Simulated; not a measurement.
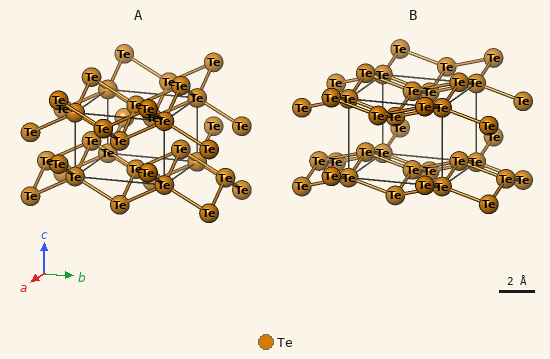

Two geometries of a crystal of Te (a generated structure, set up in P4/nmm), drawn at one scale. One is the start of a relaxation, the other its converged end. The picture is a ball-and-stick view of the cell of the calculation, seen slightly off an axis.

Theory: DFT PBE, scalar-relativistic, plane waves, PAW. Settings: plane-wave cutoff 420 eV; k-point mesh 8 × 8 × 12; occupations gaussian; smearing width 0.1 eV; no spin polarisation; cell and atoms relaxed; force threshold 0.01 eV/Å; at most 80 steps.

Q: Which one is relaxed?

A: Structure B is the relaxed one. The largest moves relative to the cell, 0.98 Å, are those of Te atoms. The volume changes by +35.1 %, with a = b 5.590 → 5.850 Å (+4.6 %), c 3.884 → 4.791 Å (+23.4 %). Near-neighbour distances that change, for instance: Te–Te 3.153 → 3.036 Å. Among the angles between lasting bonds that change: Te–Te–Te 124.9° → 148.9°, Te–Te–Te 102.4° → 94.1°, Te–Te–Te 77.6° → 85.9°. The space group stays P4/nmm (No. 129). The energy falls by 198 meV per atom in 14 accepted moves (16 points after the start). Largest force component: 0.097 eV/Å at the start, 0.00014 eV/Å at the end. The pressure goes from −0.04 to 0.01 GPa. At 2 points the geometry stayed and the basis and grid were re-selected for the new cell (energy shift of 3.7 meV per atom at most each time).

Cost: the PBE cell relaxation behind this (4 atoms in its input) took 9.7 min on one thread of Arm Neoverse V2, with a peak memory of 0.76 GiB. The command was `dft run input.yaml --threads 1 --pin off --max-ram 2048MiB --backend cpu --events-out ev --progress --plain --runs-dir out`. The host was shared, and the program was a development build.
